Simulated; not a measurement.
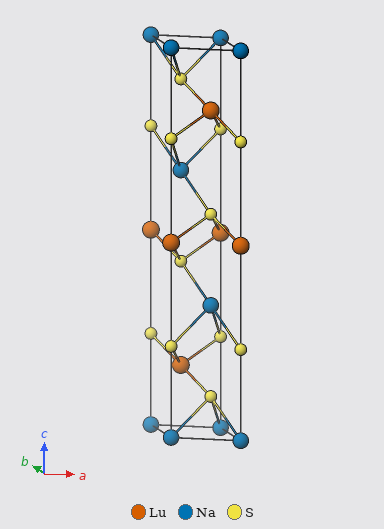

Crystal structure, ball-and-stick style, seen slightly off an axis. The wireframe shows the conventional unit cell. Cell: a = 3.68 Å, b = 3.68 Å, c = 20.40 Å, α = 90.00°, β = 90.00°, γ = 120.00°.

Shown is a generated cell, made by putting these elements into a known structure type (the compound may or may not exist in this form), as it stood before any relaxation. It went into a calculation with the program.

### What structure is drawn here?

The formula is NaLuS$_{2}$. The symmetry is that of R-3m (No. 166), on a rhombohedral (trigonal R) lattice. This arrangement goes by the name α-NaFeO₂ type. There are 12 atoms in the cell: 3 Na, 3 Lu, 6 S. The coordination shell of Lu holds six S in an octahedral arrangement at about 2.5 Å. About every Na there are six S in a distorted octahedral arrangement at about 2.9 Å. S bonds to three Lu and three Na in a distorted octahedral arrangement (about 2.5 Å to Lu, 2.9 Å to Na). With all bonds counted the structure is a three-dimensional framework. Leaving out the bonds to Na, what remains is LuS2 layers parallel to (001).

The calculation used an electronic-structure code, DFT, PAW plane waves, PBE, with a basis cut at 420 eV, k-points about 0.25 Å⁻¹ apart, Gaussian smearing of 0.038 eV, no spin polarisation.

### What is the electronic character?

A semiconductor at this level, with a gap of 1.96 eV on the k-mesh.

### How are the electrons shared out in a Bader analysis?

Na +0.85 e; Lu +1.83 e; S -1.34 e.

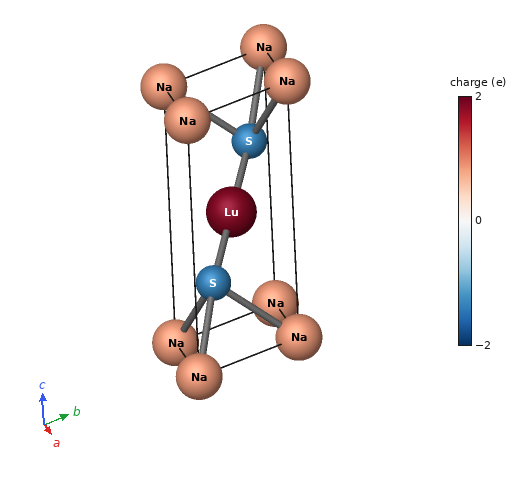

The atoms coloured by those charges. The run's cell of 4 atoms is drawn, so axes and origin can differ from the first picture.

### Can this geometry be taken as optimised?

No. The largest force is 2.29 eV/Å, on S. The pressure is 13.2 GPa, so the cell would expand.

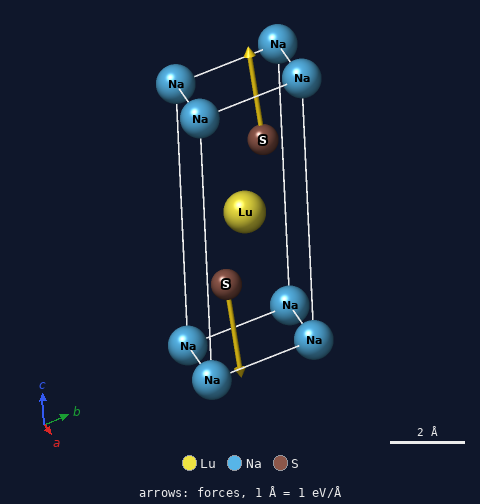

The forces as arrows. The run's cell of 4 atoms is drawn, so axes and origin can differ from the first picture.

Run time: the run behind this (4 atoms in its input) took 63 s of wall time on one thread (processor not recorded). The program was a development build.
